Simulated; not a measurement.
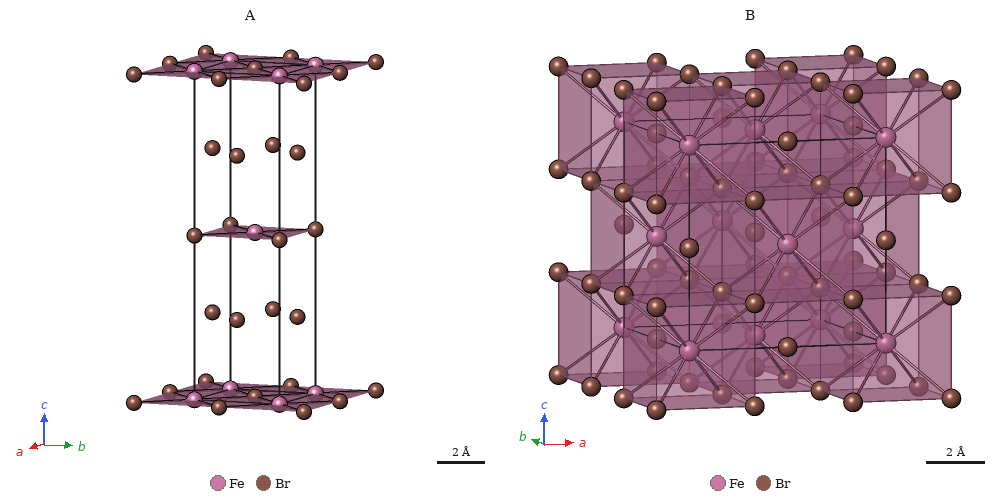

Two structures of FeBr3, each relaxed to rest (conventional cells in solid outline, small ones repeated, not to one scale). Method: DFT PBE, scalar-relativistic, plane waves, PAW, with collinear spins.

### Which structures are these?

A: 8 atoms a cell on a body-centred tetragonal lattice, I4/mmm. B: D0₃ (BiF₃ or Fe₃Al type), Fm-3m.

### Which has the lower energy, and by how much?

A is lower, by 94 meV/atom at this level of theory (energies at zero smearing). Volumes: A 28.1, B 23.5 Å³/atom.

One or both may be structure types tried for this composition rather than known phases.

Of two timed runs behind this (PBE cell relaxation), the shorter took 82 s of wall time and the longer 14 min, on one thread of Arm Neoverse V1 or Arm Neoverse V2. Shared hosts; development build.
